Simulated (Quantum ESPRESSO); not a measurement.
**CuO: single-point calculation**

CuO (F-43m, 2 atoms in the cell), computed with Kohn-Sham DFT of a periodic cell, PBE, SSSP 1.3 efficiency PBE (Quantum ESPRESSO 7.5).

The structure was built on a prototype by a generator; it need not be a known phase. The run did not end well.

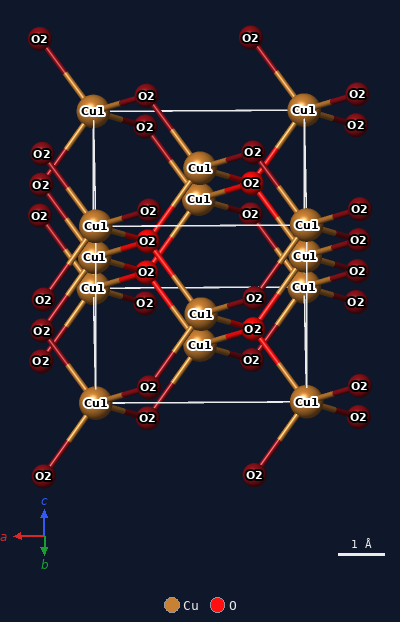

Figure 1. The input geometry (ball-and-stick view of the cell 4 times as large as that of the calculation, set on its symmetry axes, seen at an oblique angle; neighbours outside the cell are drawn fainter; atoms are numbered from 1 in the order of the input).

Input
```
&CONTROL
  calculation = 'scf'
  prefix = 'pwscf'
  outdir = './tmp'
  pseudo_dir = './pseudo'
  tprnfor = .true.
  tstress = .true.
  disk_io = 'nowf'
/
&SYSTEM
  ibrav = 0
  nat = 2
  ntyp = 2
  ecutwfc = 55
  ecutrho = 440
  nbnd = 15
  occupations = 'fixed'
/
&ELECTRONS
  conv_thr = 4d-10
  electron_maxstep = 50
  mixing_beta = 0.5
/
ATOMIC_SPECIES
Cu    63.5460 Cu.paw.z_11.ld1.psl.v1.0.0-low.upf
O     15.9990 O.pbe-n-kjpaw_psl.0.1.UPF
CELL_PARAMETERS angstrom
   0.0000000000    2.3272527300    2.3272527300
   2.3272527300    0.0000000000    2.3272527300
   2.3272527300    2.3272527300    0.0000000000
ATOMIC_POSITIONS crystal
Cu     0.0000000000    0.0000000000    0.0000000000
O      0.2500000000    0.2500000000    0.2500000000
K_POINTS automatic
10 10 10 0 0 0
```

Launch command:
```bash
OMP_NUM_THREADS=1 pw.x -in pw.in > pw.out
```

Output
```
This program is part of the open-source Quantum ESPRESSO suite
     for quantum simulation of materials; please cite
         "P. Giannozzi et al., J. Phys.:Condens. Matter 21 395502 (2009);
         "P. Giannozzi et al., J. Phys.:Condens. Matter 29 465901 (2017);
         "P. Giannozzi et al., J. Chem. Phys. 152 154105 (2020);
          URL
     in publications or presentations arising from this work. More details at

     file Cu.paw.z_11.ld1.psl.v1.0.0-low.upf: wavefunction(s)  4S 3D renormalized
     file O.pbe-n-kjpaw_psl.0.1.UPF: wavefunction(s)  2P renormalized
     Message from routine setup:
     the system is metallic, specify occupations
     Message from routine setup:
     using ibrav=0 with symmetry is DISCOURAGED, use correct ibrav instead

     G-vector sticks info
     --------------------
     sticks:   dense  smooth     PW     G-vecs:    dense   smooth      PW
     Sum        1159     583    187                26469     9377    1687

     Using Slab Decomposition

     bravais-lattice index     =            0
     lattice parameter (alat)  =       6.2195  a.u.
     unit-cell volume          =     170.1207 (a.u.)^3
     number of atoms/cell      =            2
     number of atomic types    =            2
     number of electrons       =        17.00
     number of Kohn-Sham states=           15
     kinetic-energy cutoff     =      55.0000  Ry
     charge density cutoff     =     440.0000  Ry
     scf convergence threshold =      4.0E-10
     mixing beta               =       0.5000
     number of iterations used =            8  plain     mixing
     Exchange-correlation= SLA  PW   PBX  PBC
                           (   1   4   3   4   0   0   0)

     celldm(1)=   6.219528  celldm(2)=   0.000000  celldm(3)=   0.000000
     celldm(4)=   0.000000  celldm(5)=   0.000000  celldm(6)=   0.000000

     crystal axes: (cart. coord. in units of alat)
               a(1) = (   0.000000   0.707107   0.707107 )
               a(2) = (   0.707107   0.000000   0.707107 )
               a(3) = (   0.707107   0.707107   0.000000 )

     reciprocal axes: (cart. coord. in units 2 pi/alat)
               b(1) = ( -0.707107  0.707107  0.707107 )
               b(2) = (  0.707107 -0.707107  0.707107 )
               b(3) = (  0.707107  0.707107 -0.707107 )

     PseudoPot. # 1 for Cu read from file:
     Cu.paw.z_11.ld1.psl.v1.0.0-low.upf
     Pseudo is Projector augmented-wave + core cor, Zval = 11.0
     Generated using &quot;atomic&quot; code by A. Dal Corso  v.6.3MaX
     Shape of augmentation charge: PSQ
     Using radial grid of 1199 points,  6 beta functions with:
                l(1) =   0
                l(2) =   0
                l(3) =   1
                l(4) =   1
                l(5) =   2
                l(6) =   2
     Q(r) pseudized with 0 coefficients

     PseudoPot. # 2 for O  read from file:
     O.pbe-n-kjpaw_psl.0.1.UPF
     Pseudo is Projector augmented-wave + core cor, Zval =  6.0
     Generated using "atomic" code by A. Dal Corso  v.5.0.99 svn rev. 10869
     Shape of augmentation charge: BESSEL
     Using radial grid of 1095 points,  4 beta functions with:
                l(1) =   0
                l(2) =   0
                l(3) =   1
                l(4) =   1
     Q(r) pseudized with 0 coefficients

     atomic species   valence    mass     pseudopotential
     Cu               11.00    63.54600     Cu( 1.00)
     O                 6.00    15.99900     O ( 1.00)

     24 Sym. Ops. (no inversion) found

   Cartesian axes

     site n.     atom                  positions (alat units)
         1        Cu     tau(   1) = (   0.0000000   0.0000000   0.0000000  )
         2        O      tau(   2) = (   0.3535534   0.3535534   0.3535534  )

     number of k points=    47
                       cart. coord. in units 2pi/alat
        k(    1) = (   0.0000000   0.0000000   0.0000000), wk =   0.0020000
        k(    2) = (   0.0707107   0.0707107  -0.0707107), wk =   0.0160000
        k(    3) = (   0.1414214   0.1414214  -0.1414214), wk =   0.0160000
        k(    4) = (   0.2121320   0.2121320  -0.2121320), wk =   0.0160000
        k(    5) = (   0.2828427   0.2828427  -0.2828427), wk =   0.0160000
        k(    6) = (  -0.3535534  -0.3535534   0.3535534), wk =   0.0080000
        k(    7) = (   0.1414214  -0.0000000   0.0000000), wk =   0.0120000
        k(    8) = (   0.2121320   0.0707107  -0.0707107), wk =   0.0480000
        k(    9) = (   0.2828427   0.1414214  -0.1414214), wk =   0.0480000
        k(   10) = (   0.3535534   0.2121320  -0.2121320), wk =   0.0480000
        k(   11) = (  -0.2828427  -0.4242641   0.4242641), wk =   0.0480000
        k(   12) = (  -0.2121320  -0.3535534   0.3535534), wk =   0.0480000
        k(   13) = (  -0.1414214  -0.2828427   0.2828427), wk =   0.0480000
        k(   14) = (  -0.0707107  -0.2121320   0.2121320), wk =   0.0480000
        k(   15) = (   0.0000000  -0.1414214   0.1414214), wk =   0.0240000
        k(   16) = (   0.2828427  -0.0000000   0.0000000), wk =   0.0120000
        k(   17) = (   0.3535534   0.0707107  -0.0707107), wk =   0.0480000
        k(   18) = (   0.4242641   0.1414214  -0.1414214), wk =   0.0480000
        k(   19) = (  -0.2121320  -0.4949747   0.4949747), wk =   0.0480000
        k(   20) = (  -0.1414214  -0.4242641   0.4242641), wk =   0.0480000
        k(   21) = (  -0.0707107  -0.3535534   0.3535534), wk =   0.0480000
        k(   22) = (   0.0000000  -0.2828427   0.2828427), wk =   0.0240000
        k(   23) = (   0.4242641   0.0000000  -0.0000000), wk =   0.0120000
        k(   24) = (   0.4949747   0.0707107  -0.0707107), wk =   0.0480000
        k(   25) = (  -0.1414214  -0.5656854   0.5656854), wk =   0.0480000
        k(   26) = (  -0.0707107  -0.4949747   0.4949747), wk =   0.0480000
        k(   27) = (  -0.0000000  -0.4242641   0.4242641), wk =   0.0240000
        k(   28) = (   0.5656854  -0.0000000   0.0000000), wk =   0.0120000
        k(   29) = (  -0.0707107  -0.6363961   0.6363961), wk =   0.0480000
        k(   30) = (   0.0000000  -0.5656854   0.5656854), wk =   0.0240000
        k(   31) = (  -0.7071068   0.0000000   0.0000000), wk =   0.0060000
        k(   32) = (   0.2828427   0.1414214   0.0000000), wk =   0.0480000
        k(   33) = (   0.3535534   0.2121320  -0.0707107), wk =   0.0960000
        k(   34) = (  -0.2828427  -0.4242641   0.5656854), wk =   0.0960000
        k(   35) = (  -0.2121320  -0.3535534   0.4949747), wk =   0.0480000
        k(   36) = (   0.4242641   0.1414214  -0.0000000), wk =   0.0480000
        k(   37) = (  -0.2121320  -0.4949747   0.6363961), wk =   0.0960000
        k(   38) = (  -0.1414214  -0.4242641   0.5656854), wk =   0.0960000
        k(   39) = (  -0.0707107  -0.3535534   0.4949747), wk =   0.0960000
        k(   40) = (   0.0000000  -0.2828427   0.4242641), wk =   0.0480000
        k(   41) = (  -0.1414214  -0.5656854   0.7071068), wk =   0.0480000
        k(   42) = (  -0.0707107  -0.4949747   0.6363961), wk =   0.0960000
        k(   43) = (  -0.0000000  -0.4242641   0.5656854), wk =   0.0480000
        k(   44) = (  -0.7071068   0.1414214   0.0000000), wk =   0.0240000
        k(   45) = (  -0.1414214  -0.4242641   0.7071068), wk =   0.0480000
        k(   46) = (  -0.0707107  -0.3535534   0.6363961), wk =   0.0480000
        k(   47) = (  -0.7071068   0.2828427   0.0000000), wk =   0.0240000

     Dense  grid:    26469 G-vectors     FFT dimensions: (  45,  45,  45)

     Smooth grid:     9377 G-vectors     FFT dimensions: (  30,  30,  30)

     Initial potential from superposition of free atoms

     starting charge      16.9998, renormalised to      17.0000
     Starting wfcs are   13 randomized atomic wfcs +    2 random wfcs

     Self-consistent Calculation

     iteration #  1     ecut=    55.00 Ry     beta= 0.50
     Davidson diagonalization with overlap
     ethr =  1.00E-02,  avg # of iterations =  5.0

     WARNING: integrated charge=    16.50000000, expected=    17.00000000

 %%%%%%%%%%%%%%%%%%%%%%%%%%%%%%%%%%%%%%%%%%%%%%%%%%%%%%%%%%%%%%%%%%%%%%%%%%%%%%
     Error in routine electrons (1):
     charge is wrong: smearing is needed
 %%%%%%%%%%%%%%%%%%%%%%%%%%%%%%%%%%%%%%%%%%%%%%%%%%%%%%%%%%%%%%%%%%%%%%%%%%%%%%

     stopping ...
```

What the run reported

```csv
quantity,value
outcome,ended with an error
space group (tolerance 0.01 Å),F-43m (216)
hardware,"1 thread of Intel Xeon @ 2.50GHz (Skylake/Cascade Lake), 64 GiB of memory available, shared host"
wall time,4.1 s
peak memory,0.15 GiB
```

Some settings of this run were drawn to be unusual or wrong (smearing set to fixed (from fermi-dirac); width removed). The run ended with an error. Also noted for this run: electrons (1): charge is wrong: smearing is needed. Notes on the run: charge is wrong; the system is metallic, specify occupations.
